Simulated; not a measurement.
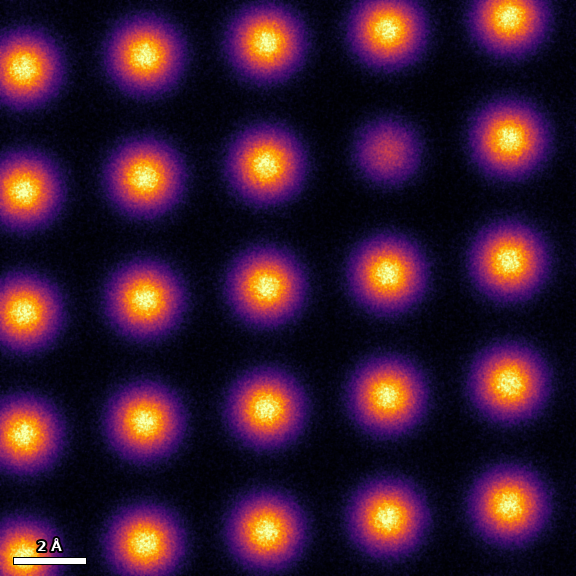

Z-contrast image of I (R-3m, No. 166) along [211]. Simulation: incoherent imaging, intensity Z^1.7 per atom, probe width 1.30 Å, thin sample. The probe carries 25 % of its weight in a tail 2.5 times as wide. Shot noise was added.

The sample is 2 repeats (6.9 Å) thick. One point defect was put into the perfect crystal, without relaxing the atoms around it. Brightness is counted from the darkest point of the image. Host structure: coordinates from a relaxation with DFT r2SCAN, scalar-relativistic, plane waves, PAW; the starting structure was generated, so it need not be a known form of this composition.

> Where is the defect (in Å from the left and the top edge), and what does its contrast suggest?

At about 11 Å from the left and 4 Å from the top. The column is dimmer, which points to a vacancy or a lighter atom. The column holds 2 atoms (I) through the sample, and one I atom is missing, so its peak drops to about 50 % of that of its equals.

Time and hardware: the r2SCAN cell relaxation behind this took 67 s on one thread (processor not recorded). The program was a development build.
